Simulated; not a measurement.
Run report: C216, single-point calculation (part 3 of 3)

The same run, continued: C216 (Fd-3m, 216 atoms in the cell); DFT, HSE06, PAW, plane waves; cutoff 420 eV, 1×1×1 k-mesh, Fermi–Dirac smearing of 0.01 eV. The structure was built on a prototype by a generator.

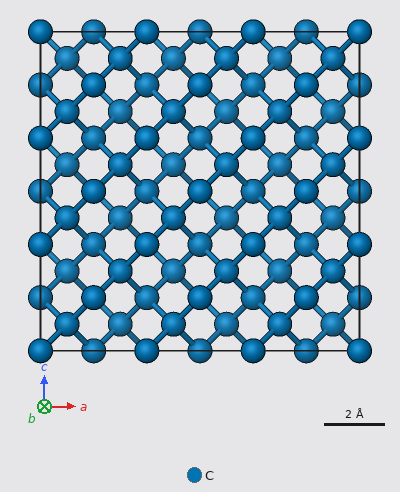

*The structure (ball-and-stick view of the cell of the calculation, along the b axis).*

Output, continued:
```
  atom 170  C     -0.00000000    -0.00000000    -0.00000000
  atom 171  C     -0.00000000    -0.00000000    -0.00000000
  atom 172  C     -0.00000000    -0.00000000    -0.00000000
  atom 173  C     -0.00000000    -0.00000000    -0.00000000
  atom 174  C     -0.00000000    -0.00000000    -0.00000000
  atom 175  C     -0.00000000    -0.00000000    -0.00000000
  atom 176  C     -0.00000000    -0.00000000    -0.00000000
  atom 177  C     -0.00000000    -0.00000000    -0.00000000
  atom 178  C     -0.00000000    -0.00000000    -0.00000000
  atom 179  C     -0.00000000    -0.00000000    -0.00000000
  atom 180  C     -0.00000000    -0.00000000    -0.00000000
  atom 181  C      0.00000000     0.00000000    -0.00000000
  atom 182  C      0.00000000     0.00000000    -0.00000000
  atom 183  C      0.00000000    -0.00000000    -0.00000000
  atom 184  C      0.00000000    -0.00000000     0.00000000
  atom 185  C      0.00000000    -0.00000000     0.00000000
  atom 186  C      0.00000000    -0.00000000    -0.00000000
  atom 187  C      0.00000000    -0.00000000    -0.00000000
  atom 188  C      0.00000000     0.00000000    -0.00000000
  atom 189  C      0.00000000    -0.00000000    -0.00000000
  atom 190  C     -0.00000000     0.00000000     0.00000000
  atom 191  C     -0.00000000     0.00000000     0.00000000
  atom 192  C     -0.00000000     0.00000000     0.00000000
  atom 193  C     -0.00000000     0.00000000     0.00000000
  atom 194  C     -0.00000000     0.00000000     0.00000000
  atom 195  C     -0.00000000     0.00000000     0.00000000
  atom 196  C     -0.00000000     0.00000000     0.00000000
  atom 197  C     -0.00000000     0.00000000     0.00000000
  atom 198  C     -0.00000000     0.00000000     0.00000000
  atom 199  C      0.00000000     0.00000000     0.00000000
  atom 200  C     -0.00000000     0.00000000     0.00000000
  atom 201  C      0.00000000     0.00000000     0.00000000
  atom 202  C     -0.00000000     0.00000000     0.00000000
  atom 203  C     -0.00000000     0.00000000     0.00000000
  atom 204  C     -0.00000000     0.00000000     0.00000000
  atom 205  C     -0.00000000     0.00000000     0.00000000
  atom 206  C     -0.00000000     0.00000000     0.00000000
  atom 207  C     -0.00000000     0.00000000     0.00000000
  atom 208  C      0.00000000     0.00000000     0.00000000
  atom 209  C      0.00000000     0.00000000     0.00000000
  atom 210  C      0.00000000     0.00000000     0.00000000
  atom 211  C      0.00000000     0.00000000     0.00000000
  atom 212  C      0.00000000     0.00000000     0.00000000
  atom 213  C      0.00000000     0.00000000     0.00000000
  atom 214  C      0.00000000     0.00000000     0.00000000
  atom 215  C      0.00000000     0.00000000     0.00000000
  atom 216  C      0.00000000     0.00000000     0.00000000
  max |Σ_I F_I| component: 1.13e-22 eV/Å
--- Band table (eV) ---
  k-point 0: bands = ["-10.7877", "-9.6743", "-9.6743", "-9.6743", "-9.6743", "-9.6743", "-9.6743", "-8.5752", "-8.5752", "-8.5752", ... 438 levels left out ..., "19.1531", "19.1531", "19.9168", "19.9168", "19.9168", "20.5572", "20.5572", "20.5572", "20.5572", "20.5572", "20.5572", "20.5572", "20.5572", "20.5572", "20.5572", "20.5572", "20.5572", "21.4182", "21.4182", "21.4182", "21.4182", "21.4182", "21.4182", "21.4182", "21.4182", "21.4182", "21.4182", "21.4182", "21.4182",
      "21.4182", "21.4182", "21.4182", "21.4182", "21.4182", "21.4182", "21.4182", "21.4182", "21.4182", "21.4182", "21.4182", "21.4182", "21.9699", "21.9699", "21.9699", "21.9699", "21.9699", "21.9699", "22.1232", "22.1232", "22.1232", "22.1232", "22.1232", "22.1232", "22.1232", "22.1232", "22.1232", "22.1232", "22.1232", "22.1232", "22.1232", "22.1232", "22.1232", "22.1232", "22.1232", "22.1232", "22.1232", "22.1232", "22.1232", "22.1232",
      "22.1232", "22.1232", "22.1717", "22.1717", "22.1717", "22.1717", "22.1717", "22.1717", "22.1717", "22.1717", "22.1717", "22.1717", "22.1717", "22.1717", "22.5761", "22.5761", "22.5761", "22.5761", "22.5761", "22.5761", "22.5761", "22.5761", "22.5761", "22.5761", "22.5761", "22.5761", "22.5761", "22.5761", "22.5761", "22.5761", "22.5761", "22.5761", "22.5761", "22.5761", "22.5761", "22.5761", "22.5761", "22.5761", "22.8087", "22.8087",
      "22.8087", "22.8087", "22.8087", "22.8087", "22.8087", "22.8087", "22.8087", "22.8087", "22.8087", "22.8087", "22.8087", "22.8087", "22.8087", "22.8087", "23.0791", "23.0791", "23.0791", "23.0791", "23.0791", "23.0791", "23.0791", "23.0791", "23.1891", "23.1891", "23.1891", "23.1891", "23.1891", "23.1891", "23.1891", "23.1891", "23.1891", "23.1891", "23.1891", "23.1891", "23.6441", "23.6441", "23.6441", "23.6441", "23.6441", "23.6441",
      "23.6441", "23.6441", "23.6441", "23.6441", "23.6441", "23.6441", "23.8909", "23.8909", "23.8909", "23.8909", "23.8909", "23.8909", "23.8909", "23.8909", "23.8909", "23.8909", "23.8909", "23.8909", "24.3945", "24.3945", "24.3945", "24.3945", "24.3945", "24.3945", "24.3945", "24.3945", "24.3945", "24.3945", "24.3945", "24.3945", "24.3945", "24.3945", "24.3945", "24.3945", "24.3945", "24.3945", "24.3945", "24.3945", "24.3945", "24.3945",
      "24.3945", "24.3945", "25.4655", "25.4655", "25.4655", "25.4655", "25.4655", "25.4655", "25.4655", "25.4655", "25.4655"]
--- Löwdin populations: 216 sites ---
  site symbol       q [e]
     0      C      3.9857
     1      C      3.9857
     2      C      3.9857
     3      C      3.9857
     4      C      3.9857
     5      C      3.9857
     6      C      3.9857
     7      C      3.9857
     8      C      3.9857
     9      C      3.9857
    10      C      3.9857
    11      C      3.9857
    12      C      3.9857
    13      C      3.9857
    14      C      3.9857
    15      C      3.9857
    16      C      3.9857
    17      C      3.9857
    18      C      3.9857
    19      C      3.9857
    20      C      3.9857
    21      C      3.9857
    22      C      3.9857
    23      C      3.9857
    24      C      3.9857
    25      C      3.9857
    26      C      3.9857
    27      C      3.9857
    28      C      3.9857
    29      C      3.9857
    30      C      3.9857
    31      C      3.9857
    32      C      3.9857
    33      C      3.9857
    34      C      3.9857
    35      C      3.9857
    36      C      3.9857
    37      C      3.9857
    38      C      3.9857
    39      C      3.9857
    40      C      3.9857
    41      C      3.9857
    42      C      3.9857
    43      C      3.9857
    44      C      3.9857
    45      C      3.9857
    46      C      3.9857
    47      C      3.9857
    48      C      3.9857
    49      C      3.9857
    50      C      3.9857
    51      C      3.9857
    52      C      3.9857
    53      C      3.9857
    54      C      3.9857
    55      C      3.9857
    56      C      3.9857
    57      C      3.9857
    58      C      3.9857
    59      C      3.9857
    60      C      3.9857
    61      C      3.9857
    62      C      3.9857
    63      C      3.9857
    64      C      3.9857
    65      C      3.9857
    66      C      3.9857
    67      C      3.9857
    68      C      3.9857
    69      C      3.9857
    70      C      3.9857
    71      C      3.9857
    72      C      3.9857
    73      C      3.9857
    74      C      3.9857
    75      C      3.9857
    76      C      3.9857
    77      C      3.9857
    78      C      3.9857
    79      C      3.9857
    80      C      3.9857
    81      C      3.9857
    82      C      3.9857
    83      C      3.9857
    84      C      3.9857
    85      C      3.9857
    86      C      3.9857
    87      C      3.9857
    88      C      3.9857
    89      C      3.9857
    90      C      3.9857
    91      C      3.9857
    92      C      3.9857
    93      C      3.9857
    94      C      3.9857
    95      C      3.9857
    96      C      3.9857
    97      C      3.9857
    98      C      3.9857
    99      C      3.9857
   100      C      3.9857
   101      C      3.9857
   102      C      3.9857
   103      C      3.9857
   104      C      3.9857
   105      C      3.9857
   106      C      3.9857
   107      C      3.9857
   108      C      3.9857
   109      C      3.9857
   110      C      3.9857
   111      C      3.9857
   112      C      3.9857
   113      C      3.9857
   114      C      3.9857
   115      C      3.9857
   116      C      3.9857
   117      C      3.9857
   118      C      3.9857
   119      C      3.9857
   120      C      3.9857
   121      C      3.9857
   122      C      3.9857
   123      C      3.9857
   124      C      3.9857
   125      C      3.9857
   126      C      3.9857
   127      C      3.9857
   128      C      3.9857
   129      C      3.9857
   130      C      3.9857
   131      C      3.9857
   132      C      3.9857
   133      C      3.9857
   134      C      3.9857
   135      C      3.9857
   136      C      3.9857
   137      C      3.9857
   138      C      3.9857
   139      C      3.9857
   140      C      3.9857
   141      C      3.9857
   142      C      3.9857
   143      C      3.9857
   144      C      3.9857
   145      C      3.9857
   146      C      3.9857
   147      C      3.9857
   148      C      3.9857
   149      C      3.9857
   150      C      3.9857
   151      C      3.9857
   152      C      3.9857
   153      C      3.9857
   154      C      3.9857
   155      C      3.9857
   156      C      3.9857
   157      C      3.9857
   158      C      3.9857
   159      C      3.9857
   160      C      3.9857
   161      C      3.9857
   162      C      3.9857
   163      C      3.9857
   164      C      3.9857
   165      C      3.9857
   166      C      3.9857
   167      C      3.9857
   168      C      3.9857
   169      C      3.9857
   170      C      3.9857
   171      C      3.9857
   172      C      3.9857
   173      C      3.9857
   174      C      3.9857
   175      C      3.9857
   176      C      3.9857
   177      C      3.9857
   178      C      3.9857
   179      C      3.9857
   180      C      3.9857
   181      C      3.9857
   182      C      3.9857
   183      C      3.9857
   184      C      3.9857
   185      C      3.9857
   186      C      3.9857
   187      C      3.9857
   188      C      3.9857
   189      C      3.9857
   190      C      3.9857
   191      C      3.9857
   192      C      3.9857
   193      C      3.9857
   194      C      3.9857
   195      C      3.9857
   196      C      3.9857
   197      C      3.9857
   198      C      3.9857
   199      C      3.9857
   200      C      3.9857
   201      C      3.9857
   202      C      3.9857
   203      C      3.9857
   204      C      3.9857
   205      C      3.9857
   206      C      3.9857
   207      C      3.9857
   208      C      3.9857
   209      C      3.9857
   210      C      3.9857
   211      C      3.9857
   212      C      3.9857
   213      C      3.9857
   214      C      3.9857
   215      C      3.9857
  spilling = 0.003565 (of n_electrons = 864.000000)
```

Summary:

| quantity | value |
| --- | --- |
| outcome | converged |
| space group (tolerance 0.01 Å) | Fd-3m (227) |
| electrons treated | 864 |
| free energy | −54189.2532 eV |
| Fermi energy | 15.565 eV |
| largest force (length of the vector) | under 0.001 eV/Å |
| wall time | 17 min (CPU time 1.8 h) |
| peak memory | 15 GiB |

Notes:

Warnings of the run: the structure was made exactly symmetric. The k-point mesh may be coarse for a cell of this size, so the results may not be converged.
